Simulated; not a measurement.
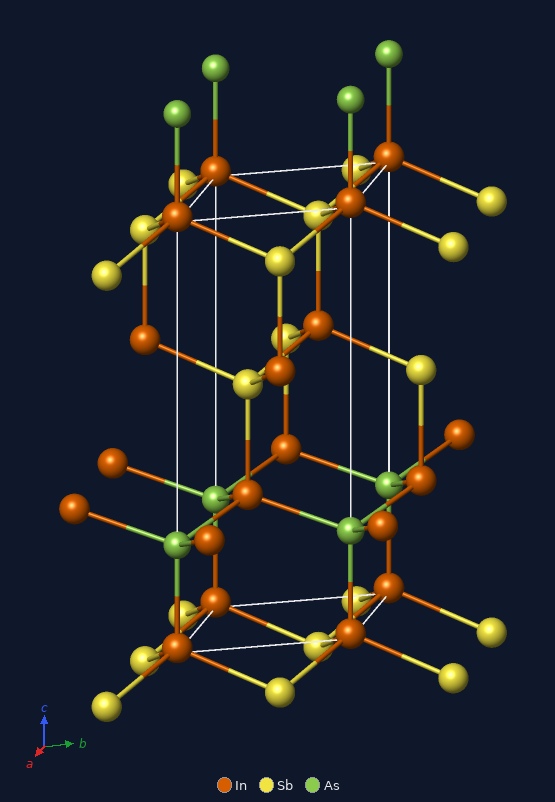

This ball-and-stick model is shown slightly off an axis. The conventional unit cell is drawn as a box. Neighbours across the faces are drawn wherever a bond reaches them. Cell: a = 4.59 Å, b = 4.59 Å, c = 11.24 Å, α = 90.00°, β = 90.00°, γ = 120.00°.

Origin of the cell: a structure type filled with these elements by a generator (whether the compound takes this form wasn't checked). Earlier steps of the study, as a rule a relaxation of our own, may have changed the cell and positions, so they can lie some per cent off the listed ones. An electronic-structure calculation with the program was run on it.

Question: Give a description of the structure.

Answer: Formula: In$_{3}$Sb$_{2}$As. The space group is P3m1 (No. 156); the lattice is primitive hexagonal. Counting shared atoms by their share gives 3 In, 2 Sb, 1 As, or 6 atoms. Sb bonds to four In in a tetrahedral arrangement at about 2.8 Å. Each As atom has four In in a tetrahedral arrangement at about 2.7 to 2.8 Å around it. In takes three kinds of site: 1a with three Sb and one As in a tetrahedral arrangement (about 2.8 Å to Sb, 2.7 Å to As); 1b with four Sb in a tetrahedral arrangement at about 2.8 Å; 1c with three As and one Sb in a tetrahedral arrangement (about 2.8 Å to As, 2.9 Å to Sb). The bonds build a three-dimensional framework.

Setup: DFT PBE, scalar-relativistic, plane waves, PAW; a cutoff energy of 420 eV, Brillouin-zone sampling on a 12×12×4 mesh, Gaussian smearing of 0.1 eV, no spin polarisation.

Question: How large a gap does the method give, if there is one?

Answer: No gap: in this calculation bands cross the Fermi level.

Question: What are the atomic charges by Bader's partition?

Answer: In +0.45 to +0.66 e; Sb -0.46 e; As -0.71 e.

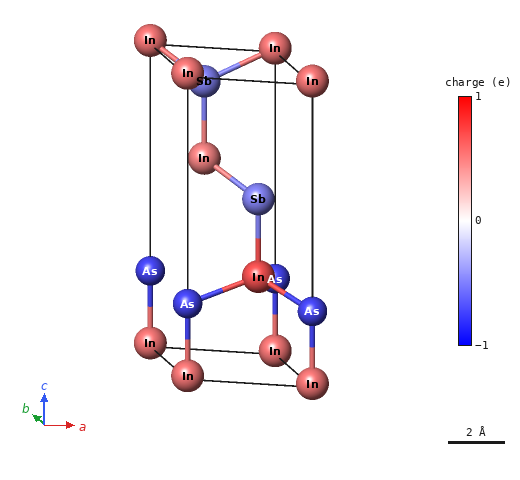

The atoms coloured by those charges. The run's cell of 6 atoms is drawn.

Question: Can this geometry be taken as optimised?

Answer: Yes. All forces vanish to within 0.01 eV/Å. The pressure is 0.0 GPa, close to zero.

Run time: the PBE single point behind this (6 atoms in its input) took 7.7 min (wall time) on one thread of Arm Neoverse V1, with a peak memory of 1.2 GiB. Launch command: `dft run input.yaml --threads 1 --pin off --max-ram 2560MiB --backend cpu --events-out ev --progress --plain --runs-dir out`. The host was shared, and the program was a development build.
